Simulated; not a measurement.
System: C.

Method: a formula put on the sites of a structure type, uncorrected energy per atom over the elements' standard states (H N O F Cl as gases), plane-wave PAW DFT, cell and atoms relaxed at 0 K and 0 GPa, spin start parallel or as listed, metals to 4 meV/atom. Level: PBE, no spin polarisation.

wave cutoff 420 eV.

The names give the starting types; a cell can relax into another structure.

What does the calculation give for the energy above the element's standard state of each starting structure type? The cases: simple hexagonal; Ba type; O type; Bi type; beta-tungsten (A15); alpha-boron type.

The lowest is Bi type, at 0.003 eV/atom; the next, O type, is 0.133 eV/atom higher.

| starting structure type | energy above the element's standard state (eV/atom) | volume per atom (Å³) | final space group number |
| --- | --- | --- | --- |
| simple hexagonal | 2.946 | 5.60 | 191 |
| Ba type | 1.002 | 15.78 | 65 |
| O type | 0.136 | 5.70 | 227 |
| Bi type | 0.003 | 11.23 | 12 |
| beta-tungsten (A15) | 4.562 | 7.28 | 223 |
| alpha-boron type | 1.516 | 15.22 | 166 |

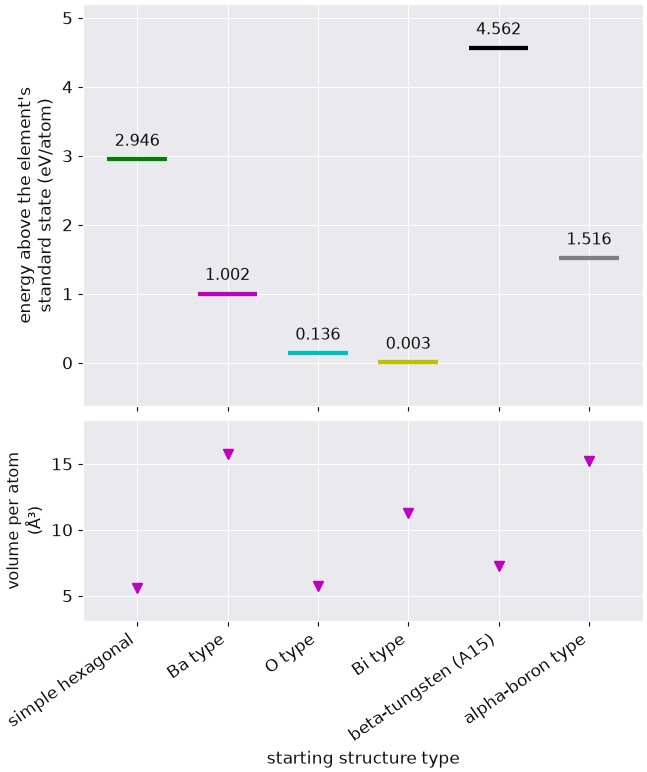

Caveats: a crossing between the sampled k points may be missed; coarse k mesh; metal on an insulator's mesh; narrow smearing for a metal; weakly bound, no dispersion correction.

Cost: 6 timed runs behind this (PBE cell relaxation) took 1.1 to 57 s of wall time each (median 29 s), on one thread (processor not recorded). The program was a development build.
